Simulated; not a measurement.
## Electronic structure of CuNi4 in real space

```yaml
crystal:
  lattice:
    - [2.49593, 0.00000, 0.00000]
    - [-1.24797, 2.16154, 0.00000]
    - [0.00000, 0.00000, 20.59941]
  atoms:
    - { symbol: Cu, position: [0.66667, 0.33333, 0.75000] }
    - { symbol: Cu, position: [0.33333, 0.66667, 0.25000] }
    - { symbol: Ni, position: [0.66667, 0.33333, 0.14793] }
    - { symbol: Ni, position: [0.66667, 0.33333, 0.35207] }
    - { symbol: Ni, position: [0.66667, 0.33333, 0.54942] }
    - { symbol: Ni, position: [0.66667, 0.33333, 0.95058] }
    - { symbol: Ni, position: [0.33333, 0.66667, 0.04942] }
    - { symbol: Ni, position: [0.33333, 0.66667, 0.45058] }
    - { symbol: Ni, position: [0.33333, 0.66667, 0.64793] }
    - { symbol: Ni, position: [0.33333, 0.66667, 0.85207] }
```

Space group P6₃/mmc; a structure generated by program, which may or may not match a known phase; spin-polarised.

The calculation used DFT PBE, scalar-relativistic, plane waves, PAW.

In a PAW calculation such maps are meaningful between the atoms, not at the nuclei.

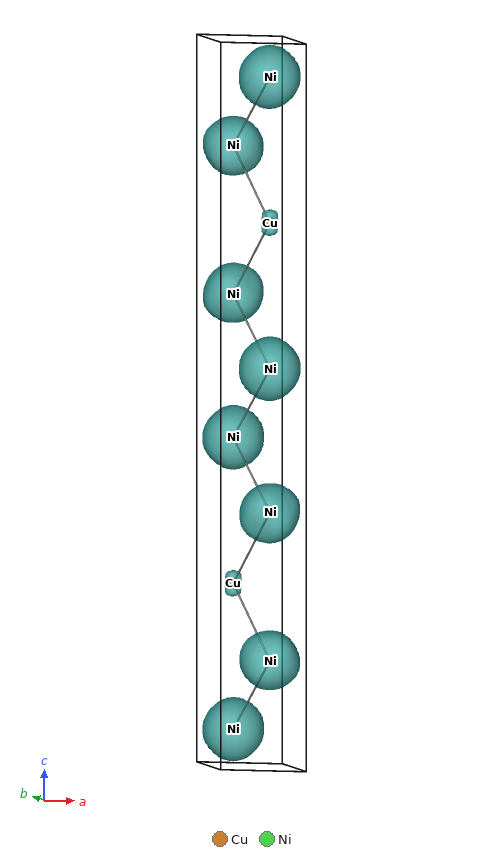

Figure 1. Isosurface of the spin density at +0.02 e/Å³ (teal), seen at an oblique angle. Sticks mark near contacts.

Where is the spin, and how is it ordered?

The largest spin moments sit on Ni: +0.7 μB (×4) and +0.5 μB (×4) in one cell of 10 atoms: parallel main moments (a ferromagnetic arrangement) in this solution. The cell of the calculation (10 atoms) carries 4.5 μB of net spin moment.

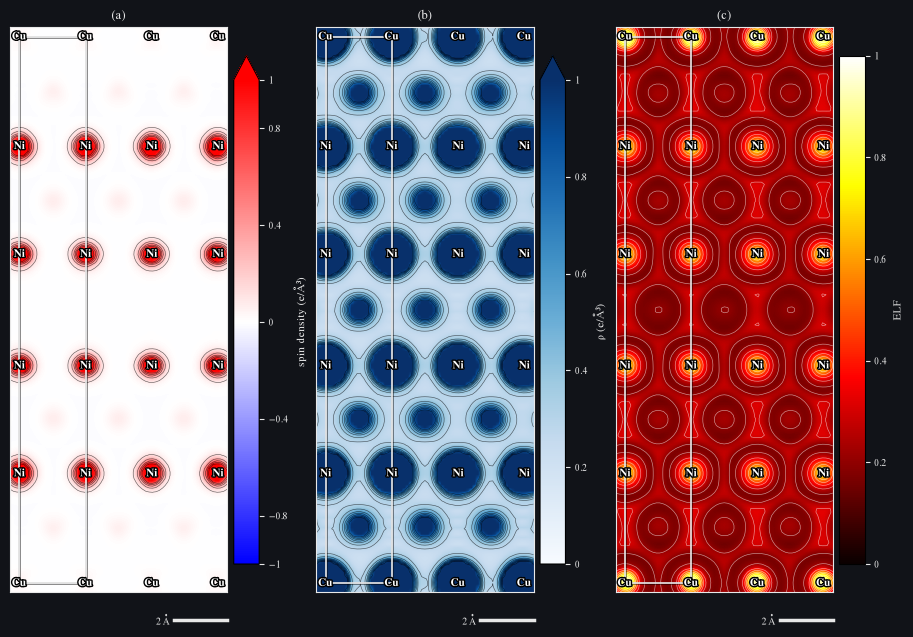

Figure 2. (a) spin density (up minus down); (b) valence electron density; (c) electron localisation function on the (100) plane of the conventional cell.

What does the map show?

- The section cuts through Cu and Ni sites.
- Atoms just off the plane (Cu, 0.7 Å away and Ni, 0.7 Å away) can leave unmarked features too.
- Ni–Ni (2.50 Å): ρ is about 0.33 e/Å³ halfway; the ELF is about 0.25 at the midpoint; no localised pair shows between them.
- Cu–Cu (2.50 Å): ρ is about 0.32 e/Å³ halfway; the ELF is about 0.20 at the midpoint (no localised pair shows between them).
- Between the atoms the lowest density in this plane is 0.21 e/Å³.
- The features right at Cu and Ni lie inside the PAW spheres, where the map follows smoothed inner orbitals and isn't to be read closely.

Does the calculation make it a metal, or give it a gap?

It is metallic or semimetallic at this level of theory: no gap opens.

Time and hardware: the PBE cell relaxation behind this (10 atoms in its input) needed 5.7 min (wall time) on 4 threads of Arm Neoverse V1, with a peak memory of 1.7 GiB. Command: `dft run input.yaml --threads 4 --pin off --max-ram 8192MiB --backend cpu --events-out ev --progress --plain --runs-dir out`. The host was shared, and the program was a development build.
